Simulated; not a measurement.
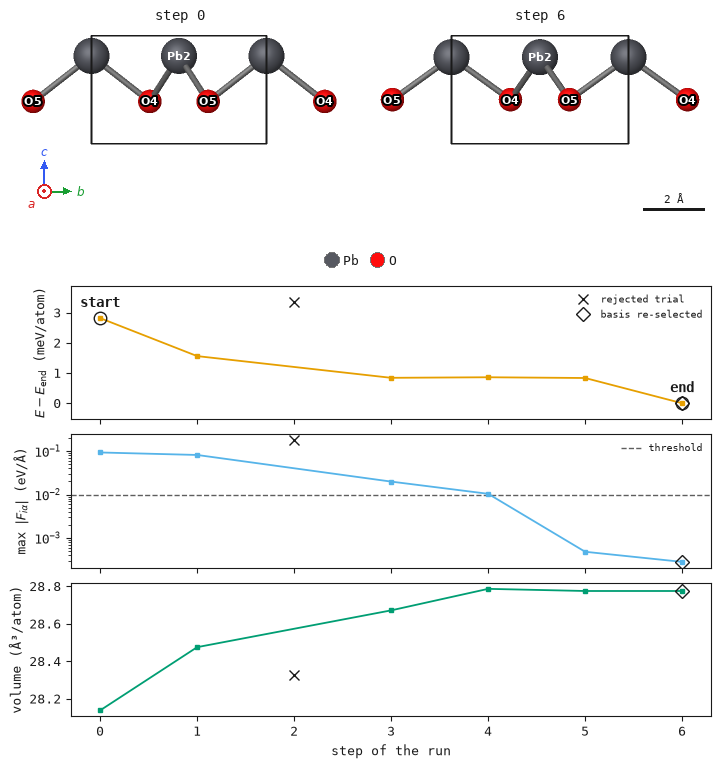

First and last geometry of a relaxation of a crystal of Pb₃O₂ (built on the random type), with the history of the run. A ball-and-stick model of the cell of the calculation, seen along the a axis.

Case: random cell with space group P6mm (No. 183).

These are results of DFT PBE, scalar-relativistic, plane waves, PAW, not measurements.

The input:
```yaml
crystal:
  lattice:
    - [6.7298707514, 0.0, 0.0]
    - [-3.3649353757, 5.8282390349, 0.0]
    - [0.0, 0.0, 3.5868994568]
  atoms:
    - { symbol: Pb, position: [0.5, 0.0, 0.8137463879] }
    - { symbol: Pb, position: [0.0, 0.5, 0.8137463879] }
    - { symbol: Pb, position: [0.5, 0.5, 0.8137463879] }
    - { symbol: O, position: [0.6666666667, 0.3333333333, 0.3911795058] }
    - { symbol: O, position: [0.3333333333, 0.6666666667, 0.3911795058] }
basis:
  ecutwfc: 420
kpoints:
  mp_grid: { grid: [6, 6, 10] }
hamiltonian:
  xc: pbe
scf:
  occupations: { method: gaussian, width: 0.1 }
output:
  forces: true
  stress: true
  eigenvalues: true
relax:
  adjacent_minimum: "off"
  f_tol: 0.01
  max_steps: 80
  cell: { stress_tol: 0.05 }
```

Command:
```bash
dft run input.yaml --threads 1 --pin off --max-ram 2560MiB --backend cpu --events-out ev --progress --plain --runs-dir out
```

What do the curves and the structures tell?

Answer. It converged. The largest moves relative to the cell, 0.060 Å, are those of O4 and O5. O4 goes along +c. Largest moves by element: O 0.060 Å, Pb 0.040 Å. Cell: a = b 6.730 → 6.807 Å (+1.1 %), c 3.587 → 3.586 Å (0.0 %). Volume +2.3 %. Among the contacts that change: Pb1–O4 2.464 → 2.422 Å. Bond angles that change, for instance: O4–Pb1–O5 104.1° → 108.5°, Pb1–O4–Pb2 86.1° → 89.3°. The space group stays P6mm (No. 183). After 4 accepted moves (6 points after the start) the energy has fallen by 2.8 meV per atom. Largest force component: 0.093 eV/Å at the start, 0.00028 eV/Å at the end. The pressure goes from 0.03 to 0.04 GPa. The line search rejected the trial step at point 2 of the run, counted from 0. At 1 point the geometry stayed and the basis and grid were re-selected for the new cell (energy shift of 0.8 meV per atom at most each time).

Cost: the PBE cell relaxation behind this (5 atoms in its input) needed 2.5 min of wall time on one thread of Arm Neoverse V1, with a peak memory of 0.44 GiB. The host was shared, and the program was a development build.
